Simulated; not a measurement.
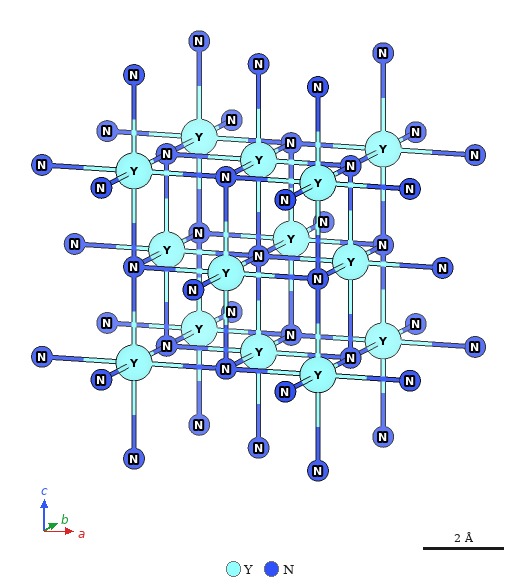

This is solid YN (built on the rocksalt type) at its r2SCAN-relaxed geometry. The picture is a ball-and-stick view of the conventional cell (4 times the calculation's cell), seen slightly off an axis. Lengths and directions refer to the drawn axes.

Method: DFT, PBE, plane waves, PAW. Settings: plane-wave cutoff 420 eV; k-point mesh 10 × 10 × 10; occupations fermi dirac; smearing width 0.02 eV; no spin polarisation.

The variant: The cell is strained by +1.0 % along [1 1 1] and −2.0 % across it (volume −3.0 %). The atoms and the free axis were relaxed with r2SCAN under that strain, and this is a single point on that geometry.

Question: What is the effect?

Answer: Energy change: +16.8 meV per atom. The pressure goes from 1.0 to 6.3 GPa. The principal stresses (compression positive) are 1.1 GPa along [1 1 1] and 8.9 GPa across it. All forces vanish by symmetry. Some distances before and after: N–Y 2.448 → 2.423 Å. The space group (tolerance 0.01 Å) goes from Fm-3m (No. 225) to R-3m (No. 166).

Drawn alike, the variant:

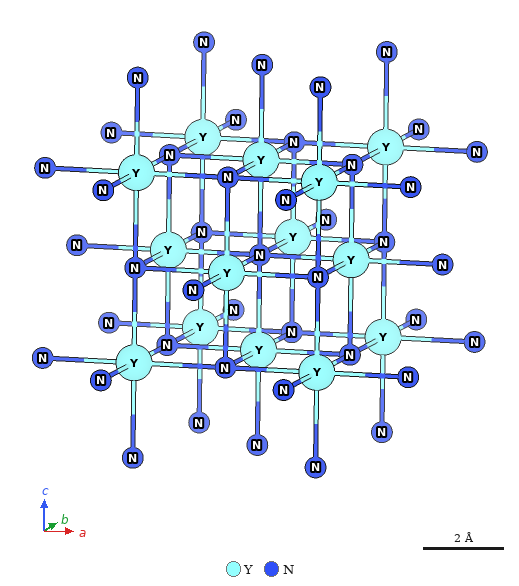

Of two timed runs behind this (PBE single point; inputs of 2 atoms), the shorter took 1.3 s of wall time and the longer 2.1 s, on 2 threads (processor not recorded). The program was a development build.
